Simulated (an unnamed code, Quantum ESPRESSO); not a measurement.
# Thickness dependence of honeycomb ZnS, part 4 of 7

What does each added layer of honeycomb ZnS bring in screening, and what does it do to the gap?

Quantum ESPRESSO 7.5; plane-wave DFT, LDA, GBRV ultrasoft pseudopotentials; geometry by the unnamed code with PAW datasets.

So far. Step 6 (Potential by pp.x, 1 layer): The slope in the vacuum is 0.100 eV/Å for an applied 0.10 V/Å, as it should be. Step 7 (Band structure, 1 layer: no field): Along this path the valence top lies at Γ and the conduction bottom at Γ. The valence levels at Γ and K lie only 0.03 eV apart, so strain, functional or spin-orbit coupling can change their order.

## 9. Relaxation with the unnamed code, 2 layers

Level of this step: plane-wave DFT, PBE-D3(BJ), unnamed-code PAW (unnamed code).

System of this step: honeycomb ZnS, 2 layers, AA' stacking. The cell holds 4 atoms: 2 S and 2 Zn. Cell: a = 3.890 Å, b = 3.890 Å, c = 20.300 Å, α = 90.0°, β = 90.0°, γ = 120.0°. It derives from ZnS. Vacuum lies along c.

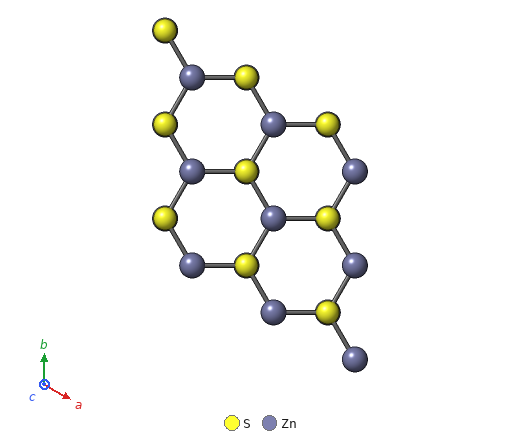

The cell of this step (sulfur yellow, zinc blue). 3×3×1 cells are drawn.

input.yaml

```yaml
crystal:
  lattice:
    - [3.89, 0.0, 0.0]
    - [-1.945, 3.3688388207, 0.0]
    - [0.0, 0.0, 20.3]
  atoms:
    - { symbol: S, position: [0.6666666667, 0.3333333333, 0.4187192118] }
    - { symbol: Zn, position: [0.3333333333, 0.6666666667, 0.4187192118] }
    - { symbol: S, position: [0.3333333333, 0.6666666667, 0.5812807882] }
    - { symbol: Zn, position: [0.6666666667, 0.3333333333, 0.5812807882] }
kpoints:
  mp_grid: { grid: [6, 6, 1] }
hamiltonian:
  xc: pbe
  dispersion: d3bj
scf:
  occupations: { method: fermi_dirac, width: 0.05 }
  convergence: { dr2_threshold: 1.0e-08 }
efield:
  axis: 3
  dipole_correction: true
  ramp_position: 0.97
  ramp_width: 0.04
relax:
  f_tol: 0.01
  cell: { fix: [c, alpha, beta] }
output:
  write_potential: true
  write_density: true
  volumetric_format: npy
```

On the command line:

```bash
$ dft run input.yaml --threads 2 --pin off --max-ram 4096MiB --backend cpu --events-out ev --progress --plain --runs-dir out
```

Numbers of over 12 decimals in the logs are rounded to 6 here.

What it wrote:

```text
[...]
Crystal: 4 atoms, lattice volume = 266.027 Å³
Basis set: ecut = 420 eV, 5263 PW (Γ), exchange–correlation on 54×54×288 points (8 copies of the dense FFT grid, shifted against one another)
Bands: 22, of which v1, the nominal top of the filled ones, is band 18 counted from 1 (17 counted from 0)
Symmetry: 6 space group operations
k-points: 7 of 36 (time reversal used)
[...]
SCF iter   1: F=—  HF=-8445.428402 eV  |F-HF|=—  |Δ(HF+E_count)|=         —  Δρ=1.11e-3  dr2=7.11e-3  ethr=1.77e-3  p=-0.000 e·Å  D=-4.77e-5 V/Å  ΔV_dip=0.00 eV  dr2_dipole=7.87e-8  V_vac-E_F(+/−)=4.78/4.78 eV  ⟨swp⟩=7.9  Hψ=891  notcnv=0
[...]
SCF iter   7: F=-8445.430002 eV  HF=-8445.430002 eV  |F-HF|=3.71e-8  |Δ(HF+E_count)|=   1.45e-6  Δρ=1.56e-6  dr2=7.21e-9  ethr=2.78e-11  p=-0.000 e·Å  D=-7.57e-6 V/Å  ΔV_dip=0.00 eV  dr2_dipole=4.80e-10  V_vac-E_F(+/−)=4.67/4.67 eV  ⟨swp⟩=7.6  Hψ=1220  notcnv=0
SCF 1 converged in 7 iterations: F = -8445.430002 eV  dr2 = 7.21e-9
[...]
relax step   1: F+E_penalty+E_count = -8445.43000160 eV  Δ(F+E_penalty+E_count) = +0.000e0 eV  max|allowed force component| = 2.652e-1 eV/Å  Δτ_max = 0.0000 Å  P = -0.213 GPa  Ω = 266.027 Å³  fix = [c, alpha, beta]  reactions: c -0.408 GPa  (7 SCF iters, accepted)
Crystal: 4 atoms, lattice volume = 265.682 Å³
Basis set: ecut = 420 eV, 5239 PW (Γ), exchange–correlation on 54×54×288 points (8 copies of the dense FFT grid, shifted against one another)
[...]
SCF iter   8: F=-8445.502670 eV  HF=-8445.502670 eV  |F-HF|=2.58e-9  |Δ(HF+E_count)|=   4.89e-8  Δρ=1.38e-6  dr2=3.79e-9  ethr=2.78e-11  p=0.000 e·Å  D=2.01e-6 V/Å  ΔV_dip=-0.00 eV  dr2_dipole=7.10e-11  V_vac-E_F(+/−)=4.57/4.57 eV  ⟨swp⟩=8.6  Hψ=1067  notcnv=0
SCF 2 converged in 8 iterations: F = -8445.502670 eV  dr2 = 3.79e-9
[...]
relax step   2: F+E_penalty+E_count = -8445.50266993 eV  Δ(F+E_penalty+E_count) = -7.267e-2 eV  max|allowed force component| = 3.343e-1 eV/Å  Δτ_max = 0.1933 Å  P = +0.247 GPa  Ω = 265.682 Å³  energy of the carried Pulay correction = +4.032e-5 eV  fix = [c, alpha, beta]  reactions: c -0.127 GPa  (8 SCF iters, accepted)
Crystal: 4 atoms, lattice volume = 270.941 Å³
Basis set: ecut = 420 eV, 5383 PW (Γ), exchange–correlation on 54×54×288 points (8 copies of the dense FFT grid, shifted against one another)
[...]
SCF iter   8: F=-8445.555586 eV  HF=-8445.555586 eV  |F-HF|=3.20e-10  |Δ(HF+E_count)|=   1.35e-8  Δρ=4.81e-7  dr2=5.11e-10  ethr=2.78e-11  p=0.000 e·Å  D=2.18e-6 V/Å  ΔV_dip=-0.00 eV  dr2_dipole=5.54e-13  V_vac-E_F(+/−)=4.77/4.77 eV  ⟨swp⟩=8.0  Hψ=1018  notcnv=0
SCF 3 converged in 8 iterations: F = -8445.555586 eV  dr2 = 5.11e-10
relax step   3: F+E_penalty+E_count = -8445.55558643 eV  Δ(F+E_penalty+E_count) = -5.292e-2 eV  max|allowed force component| = 3.507e-1 eV/Å  Δτ_max = 0.0547 Å  P = -0.393 GPa  Ω = 270.941 Å³  energy of the carried Pulay correction = -5.682e-4 eV  fix = [c, alpha, beta]  reactions: c -0.384 GPa  (8 SCF iters, accepted)
[...]
relax step   4: F+E_penalty+E_count = -8445.68556224 eV  Δ(F+E_penalty+E_count) = -1.300e-1 eV  max|allowed force component| = 3.073e-1 eV/Å  Δτ_max = 0.1957 Å  P = -0.418 GPa  Ω = 271.940 Å³  energy of the carried Pulay correction = -6.824e-4 eV  fix = [c, alpha, beta]  reactions: c -0.355 GPa  (8 SCF iters, accepted)
[...]
relax step   5: F+E_penalty+E_count = -8445.76097086 eV  Δ(F+E_penalty+E_count) = -7.541e-2 eV  max|allowed force component| = 1.075e-1 eV/Å  Δτ_max = 0.1997 Å  P = -0.158 GPa  Ω = 270.184 Å³  energy of the carried Pulay correction = -4.813e-4 eV  fix = [c, alpha, beta]  reactions: c +0.218 GPa  (8 SCF iters, accepted)
[...]
relax step   6: F+E_penalty+E_count = -8445.77082154 eV  Δ(F+E_penalty+E_count) = -9.851e-3 eV  max|allowed force component| = 4.793e-2 eV/Å  Δτ_max = 0.0455 Å  P = -0.091 GPa  Ω = 265.164 Å³  energy of the carried Pulay correction = +1.009e-4 eV  fix = [c, alpha, beta]  reactions: c -0.065 GPa  (7 SCF iters, accepted)
[...]
relax step   7: F+E_penalty+E_count = -8445.77153729 eV  Δ(F+E_penalty+E_count) = -7.158e-4 eV  max|allowed force component| = 3.982e-3 eV/Å  Δτ_max = 0.0092 Å  P = +0.004 GPa  Ω = 264.837 Å³  energy of the carried Pulay correction = +1.392e-4 eV  fix = [c, alpha, beta]  reactions: c +0.003 GPa  (6 SCF iters, accepted)
[...]
SCF iter   3: F=-8445.771397 eV  HF=-8445.771397 eV  |F-HF|=1.49e-9  |Δ(HF+E_count)|=   5.90e-9  Δρ=9.48e-7  dr2=1.03e-9  ethr=2.78e-11  p=-0.000 e·Å  D=-1.91e-6 V/Å  ΔV_dip=0.00 eV  dr2_dipole=1.89e-16  V_vac-E_F(+/−)=4.91/4.91 eV  ⟨swp⟩=11.0  Hψ=1308  notcnv=0
SCF 8 converged in 3 iterations: F = -8445.771397 eV  dr2 = 1.03e-9
relax step   8: F+E_penalty+E_count = -8445.77139678 eV  Δ(F+E_penalty+E_count) = +1.405e-4 eV  max|allowed force component| = 4.012e-3 eV/Å  Δτ_max = 0.0000 Å  P = +0.006 GPa  Ω = 264.837 Å³  fix = [c, alpha, beta]  reactions: c +0.005 GPa  stress off target by 6.20e-3 GPa on what of the cell is left free  SCF on the basis re-selected at this cell (its energy is not comparable with the rows above)  (3 SCF iters)
[...]
SCF converged after 3 iterations
Free energy (F): -8445.771397 eV
[...]
Internal energy: -8445.771397 eV  (E = F + TS)
E sigma→0 (E₀):  -8445.771397 eV
Fermi energy:    -1.391744 eV
Dipole field:    D = -0.000002 V/Å  (p = -0.000003 e·Å, saw-weighted, corrected)
Work function:   Φ+ = 4.9092 eV   Φ− = 4.9092 eV
[...]
--- Forces (eV/Å), atoms counted from 1 ---
  atom   1  S     -0.00000000     0.00000000    -0.00401202
  atom   2  Zn     0.00000000    -0.00000000    -0.00028510
  atom   3  S      0.00000000    -0.00000000     0.00399606
  atom   4  Zn    -0.00000000     0.00000000     0.00030100
  max |Σ_I F_I| component: 5.32e-8 eV/Å
--- Stress (GPa, compression-positive) ---
        0.006197       0.000000      -0.000000
        0.000000       0.006197       0.000000
       -0.000000       0.000000       0.005140
  P = ⅓ Tr σ = 0.0058 GPa (0.058 kbar)
--- Band table (eV; the first three rows and the last of 7) ---
  k-point 0: bands = [... 14 lower, -3.3576, -3.1533, -2.7469, -2.7469, -0.0701, 0.0803, 3.0281, 3.0939]
  k-point 1: bands = [... 14 lower, -3.8937, -3.7867, -3.0417, -3.0364, 0.9707, 1.1169, 2.7889, 3.3823]
  k-point 2: bands = [... 14 lower, -4.9073, -4.5171, -3.5657, -3.1561, 1.0181, 1.5834, 2.3872, 3.6077]
  k-point 6: bands = [... 14 lower, -6.4540, -4.9841, -3.8548, -3.8548, 2.5711, 2.5711, 3.0258, 4.1906]
--- Relaxed structure (7 steps of the walk, 7 accepted, 1 SCFs on fresh bases) ---
[...]
cell:  # Å, volume = 264.8367 Å³
    - [3.881287, 0, 0]
    - [-1.940643, 3.361293, 0]
    - [0, 0, 20.3]
  atoms:
    - { symbol: S, position: [0.666667, 0.333333, 0.422859] }
    - { symbol: Zn, position: [0.333333, 0.666667, 0.450598] }
    - { symbol: S, position: [0.333333, 0.666667, 0.577141] }
    - { symbol: Zn, position: [0.666667, 0.333333, 0.549401] }
```

Wall time 14 s (2 threads of Arm Neoverse V2, shared host); peak memory 0.43 GiB.

Relaxation path:

```tsv
step	energy less that of the first step (eV)	largest force component (eV/Å)	pressure (GPa)	volume (Å³)
1	0.0000	0.2652	-0.21	266.03
2	-0.0727	0.3343	0.25	265.68
3	-0.1256	0.3507	-0.39	270.94
4	-0.2556	0.3073	-0.42	271.94
5	-0.3310	0.1075	-0.16	270.18
6	-0.3408	0.0479	-0.09	265.16
7	-0.3415	0.0040	0.00	264.84
8*	-0.3414	0.0040	0.01	264.84
```

Relaxation steps marked * repeat the geometry before them on a plane-wave basis chosen anew for their cell, so energy and pressure can jump there.

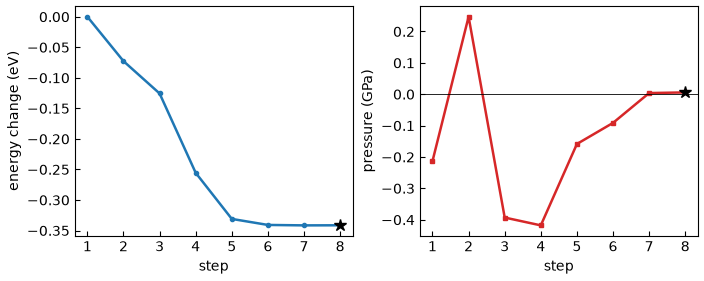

Energy and pressure along the relaxation. Stars mark steps on a basis chosen anew.

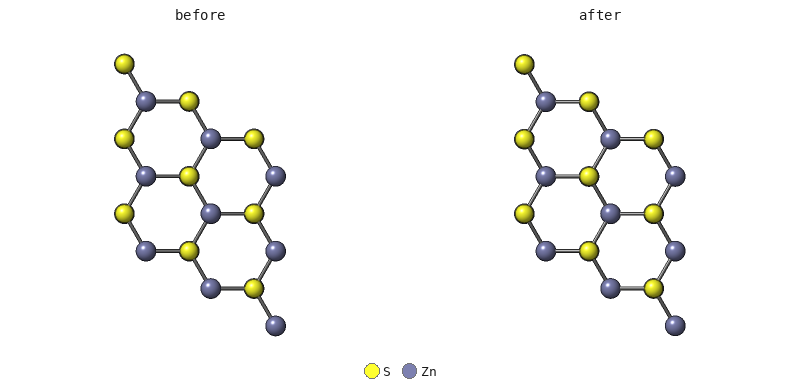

Before and after, at one scale.

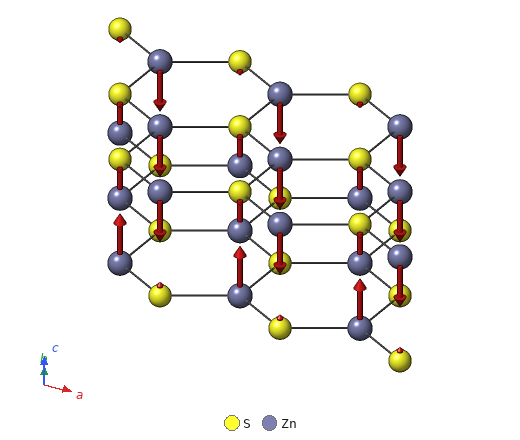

Displacements in the relaxation, exaggerated, measured against the changing cell; the longest in the cell stands for 0.65 Å. 3×3×1 cells are drawn.

```tsv
cell as run	before	after	change
a (Å)	3.890	3.881	-0.2 %
b (Å)	3.890	3.881	-0.2 %
```

The atoms that moved most (Å, along periodic axes as changes of fractional coordinates times the final cell, across vacuum about the mean position):

```tsv
atom	dx	dy	dz	length
Zn4	0.000	0.000	-0.647	0.647
Zn2	0.000	0.000	0.647	0.647
S1	0.000	0.000	0.084	0.084
S3	0.000	0.000	-0.084	0.084
```

Final coordinates:

```cif
data_structure
_symmetry_space_group_name_H-M 'P 1'
_symmetry_Int_Tables_number 1
_cell_length_a 3.8813
_cell_length_b 3.8813
_cell_length_c 20.3000
_cell_angle_alpha 90.000
_cell_angle_beta 90.000
_cell_angle_gamma 120.000
_cell_volume 264.84
loop_
_atom_site_label
_atom_site_type_symbol
_atom_site_fract_x
_atom_site_fract_y
_atom_site_fract_z
_atom_site_occupancy
S1 S 0.66667 0.33333 0.42286 1
Zn2 Zn 0.33333 0.66667 0.45060 1
S3 S 0.33333 0.66667 0.57714 1
Zn4 Zn 0.66667 0.33333 0.54940 1
```

This step gave:

- free energy: -8445.7714 eV
- Fermi energy: -1.392 eV
- gap by band count: 2.677 eV
- dipole along the normal: -2.77e-6 e·Å
- vacuum level at the upper face over a Fermi level inside the gap: 4.909 eV
- vacuum level at the lower face over a Fermi level inside the gap: 4.909 eV

## 10. Self-consistent run, 2 layers: no field

Level of this step: plane-wave DFT, LDA, GBRV ultrasoft pseudopotentials (Quantum ESPRESSO 7.5).

n2.f0.in

```
&control
  prefix = 'n2.f0'
  outdir = './out'
  pseudo_dir = './pseudo'
  calculation = 'scf'
  tprnfor = .true.
  tefield = .true.
  dipfield = .true.
/
&system
  ibrav = 0
  nat = 4
  ntyp = 2
  ecutwfc = 40
  ecutrho = 200
  occupations = 'smearing'
  smearing = 'fd'
  degauss = 0.004
  edir = 3
  emaxpos = 0.97
  eopreg = 0.04
  eamp = 0.0
  nbnd = 30
/
&electrons
  conv_thr = 1e-09
  mixing_beta = 0.4
  electron_maxstep = 120
  mixing_mode = 'plain'
/
ATOMIC_SPECIES
  S   32.0600  s_lda_v1.4.uspp.F.UPF
  Zn  65.3800  zn_lda_v1.uspp.F.UPF
CELL_PARAMETERS angstrom
  3.88128692067778 -0.00000000000000 -0.00000000000000
  -1.94064346033889 3.36129307268324 0.00000000000000
  -0.00000000000000 0.00000000000000 20.30000000000000
ATOMIC_POSITIONS crystal
  S   0.666666666667 0.333333333333 0.422859283201
  Zn  0.333333333333 0.666666666667 0.450598439216
  S   0.333333333333 0.666666666667 0.577140791134
  Zn  0.666666666667 0.333333333333 0.549401486449
K_POINTS automatic
  6 6 1 0 0 0
```

On the command line:

```bash
$ OMP_NUM_THREADS=1 mpirun -n 2 pw.x -nk 2 -in n2.f0.in > n2.f0.out
```

What it wrote:

```text
[banner, memory and clock lines left out]
Program PWSCF v.7.5 starts
[...]
number of electrons       =        52.00
     number of Kohn-Sham states=           30
     kinetic-energy cutoff     =      40.0000  Ry
     charge density cutoff     =     200.0000  Ry
[...]
number of k points=    20  Fermi-Dirac smearing, width (Ry)=  0.0040
[...]
Dense  grid:    85565 G-vectors     FFT dimensions: (  36,  36, 180)
[...]
negative rho (up, down):  8.682E-04 0.000E+00
[...]
Starting wfcs are   34 randomized atomic wfcs
[...]
negative rho (up, down):  8.178E-04 0.000E+00
[...]
estimated scf accuracy    <       0.22722898 Ry
[...]
negative rho (up, down):  8.117E-04 0.000E+00
[...]
estimated scf accuracy    <       0.03588547 Ry
[...]
negative rho (up, down):  8.088E-04 0.000E+00
[...]
estimated scf accuracy    <       0.00438625 Ry
[...]
negative rho (up, down):  8.135E-04 0.000E+00
[...]
estimated scf accuracy    <       0.00099163 Ry
[...]
negative rho (up, down):  8.120E-04 0.000E+00
[...]
estimated scf accuracy    <       0.00042004 Ry
[...]
negative rho (up, down):  8.119E-04 0.000E+00
[...]
estimated scf accuracy    <       0.00000177 Ry
[...]
negative rho (up, down):  8.119E-04 0.000E+00
[...]
estimated scf accuracy    <       0.00001357 Ry
[...]
negative rho (up, down):  8.121E-04 0.000E+00
[...]
estimated scf accuracy    <       0.00000559 Ry
[...]
negative rho (up, down):  8.123E-04 0.000E+00
[...]
estimated scf accuracy    <       0.00000044 Ry
[...]
negative rho (up, down):  8.125E-04 0.000E+00
[...]
estimated scf accuracy    <       0.00000033 Ry
[...]
negative rho (up, down):  8.125E-04 0.000E+00
[...]
estimated scf accuracy    <       0.00000001 Ry
[...]
negative rho (up, down):  8.126E-04 0.000E+00
[...]
estimated scf accuracy    <          2.7E-09 Ry
[...]
negative rho (up, down):  8.126E-04 0.000E+00
[...]
Total length         36.8270 bohr
[...]
estimated scf accuracy    <          4.4E-09 Ry
[...]
negative rho (up, down):  8.127E-04 0.000E+00
[...]
Computed dipole along edir(3) :
        Dipole               -0.0000 Ry au,         -0.0000 Debye
        Dipole field         -0.0000 Ry au,
        Potential amp.        0.0000 Ry
        Total length         36.8270 bohr
[...]
the Fermi energy is    -1.5411 ev
!    total energy              =    -970.83881988 Ry
     estimated scf accuracy    <          2.9E-10 Ry
     smearing contrib. (-TS)   =      -0.00000000 Ry
     internal energy E=F+TS    =    -970.83881988 Ry
[...]
one-electron contribution =   -3774.28234751 Ry
     hartree contribution      =    1882.78026906 Ry
     xc contribution           =     -99.90039686 Ry
     ewald contribution        =    1020.56365543 Ry
     electric field correction =       0.00000000 Ry
     convergence has been achieved in  14 iterations
     negative rho (up, down):  8.127E-04 0.000E+00
[...]
Total force =     0.020764     Total SCF correction =     0.000130
[...]
```

This step gave:

* free energy: -13208.9351 eV
* Fermi energy: -1.541 eV
* dipole along the normal: 0 e·Å
* valence top, on the run's zero: -2.699 eV
* conduction bottom, on the run's zero: -0.2489 eV
* gap by band count: 2.450 eV

## 11. Potential by pp.x, 2 layers

n2.f0.pot.in

```
&inputpp
  prefix = 'n2.f0'
  outdir = './out'
  filplot = 'n2.f0.pot.dat'
  plot_num = 11
/
```

On the command line:

```bash
$ OMP_NUM_THREADS=1 mpirun -n 2 pp.x -in n2.f0.pot.in > n2.f0.pot.out
```

Read from the output:

```
slope of the potential above                                          : 1.50e-5 eV/Å
upper vacuum line continued to the top atoms, over the valence top    : 6.495 eV
slope of the potential below                                          : -1.13e-5 eV/Å
lower vacuum line continued to the bottom atoms, over the valence top : 6.495 eV
vacuum level at the upper face over the valence top of the mesh       : 6.495 eV
vacuum level at the lower face over the valence top of the mesh       : 6.495 eV
```

## 12. Self-consistent run, 2 layers: field 0.1 V/Å

n2.f1.in, as its differences from the input of step 10:

```diff
@@ -1,3 +1,3 @@
 &control
-  prefix = 'n2.f0'
+  prefix = 'n2.f1'
   outdir = './out'
@@ -21,3 +21,3 @@
   eopreg = 0.04
-  eamp = 0.0
+  eamp = 0.00194469
   nbnd = 30
@@ -29,2 +29,3 @@
   mixing_mode = 'plain'
+  startingpot = 'file'
 /
```

On the command line:

```bash
$ cp -r out/n2.f0.save out/n2.f1.save
$ OMP_NUM_THREADS=1 mpirun -n 2 pw.x -nk 2 -in n2.f1.in > n2.f1.out
```

What it wrote:

```text
[banner, memory and clock lines left out]
Program PWSCF v.7.5 starts
[...]
number of electrons       =        52.00
     number of Kohn-Sham states=           30
     kinetic-energy cutoff     =      40.0000  Ry
     charge density cutoff     =     200.0000  Ry
[...]
number of k points=    20  Fermi-Dirac smearing, width (Ry)=  0.0040
[...]
Dense  grid:    85565 G-vectors     FFT dimensions: (  36,  36, 180)
[...]
The initial density is read from file :
[...]
negative rho (up, down):  8.127E-04 0.000E+00
[...]
Starting wfcs are   34 randomized atomic wfcs
[...]
negative rho (up, down):  8.117E-04 0.000E+00
[...]
estimated scf accuracy    <       0.00384879 Ry
[...]
negative rho (up, down):  8.116E-04 0.000E+00
[...]
estimated scf accuracy    <       0.00875478 Ry
[...]
negative rho (up, down):  8.116E-04 0.000E+00
[...]
estimated scf accuracy    <       0.00001433 Ry
[...]
negative rho (up, down):  8.119E-04 0.000E+00
[...]
estimated scf accuracy    <       0.00000466 Ry
[...]
negative rho (up, down):  8.121E-04 0.000E+00
[...]
estimated scf accuracy    <       0.00000039 Ry
[...]
negative rho (up, down):  8.123E-04 0.000E+00
[...]
estimated scf accuracy    <       0.00000002 Ry
[...]
negative rho (up, down):  8.123E-04 0.000E+00
[...]
estimated scf accuracy    <          5.5E-09 Ry
[...]
negative rho (up, down):  8.124E-04 0.000E+00
[...]
estimated scf accuracy    <          1.7E-09 Ry
[...]
negative rho (up, down):  8.124E-04 0.000E+00
[...]
Computed dipole along edir(3) :
        Dipole                0.0670 Ry au,          0.1704 Debye
        Dipole field          0.0005 Ry au,
        E field amplitude [Ha a.u.]:  1.9447E-03
        Potential amp.        0.1085 Ry
        Total length         36.8270 bohr
[...]
the Fermi energy is    -1.4281 ev
!    total energy              =    -970.83895031 Ry
     estimated scf accuracy    <          1.5E-10 Ry
     smearing contrib. (-TS)   =      -0.00000000 Ry
     internal energy E=F+TS    =    -970.83895031 Ry
[...]
one-electron contribution =   -3774.28132657 Ry
     hartree contribution      =    1882.77933706 Ry
     xc contribution           =     -99.90038712 Ry
     ewald contribution        =    1020.56365543 Ry
     electric field correction =      -0.00022911 Ry
     convergence has been achieved in   9 iterations
     negative rho (up, down):  8.124E-04 0.000E+00
[...]
Total force =     0.020861     Total SCF correction =     0.000079
[...]
```

Read from the output:

- free energy: -13208.9368 eV
- Fermi energy: -1.428 eV
- dipole along the normal: 0.03548 e·Å
- valence top, on the run's zero: -2.684 eV
- conduction bottom, on the run's zero: -0.2351 eV
- gap by band count: 2.449 eV

## 13. Electrostatic potential, 2 layers

n2.f1.pot.in

```
&inputpp
  prefix = 'n2.f1'
  outdir = './out'
  filplot = 'n2.f1.pot.dat'
  plot_num = 11
/
```

On the command line:

```bash
$ OMP_NUM_THREADS=1 mpirun -n 2 pp.x -in n2.f1.pot.in > n2.f1.pot.out
```

This step gave:

* slope of the potential above: 0.1000 eV/Å
* upper vacuum line continued to the top atoms, over the valence top: 6.406 eV
* slope of the potential below: 0.09999 eV/Å
* lower vacuum line continued to the bottom atoms, over the valence top: 6.585 eV

The slope in the vacuum is 0.100 eV/Å for an applied 0.10 V/Å, as it should be.

[end of part 4 of 7]

[Logs are printed without paths, hosts, clocks, repeated set-up lines and the standing remarks that a program may print on its own settings, such as how far it seeks lower states.]

[Hosts, paths, dates, database ids (printed as entryN), source tags and the programs' standing remarks are cut or masked in the printed files.]

[Maps of the electrostatic potential energy from the unnamed code leave out the sawtooth potential of an applied field or a dipole correction, so their vacuum need not be flat; planar profiles and work functions include it.]
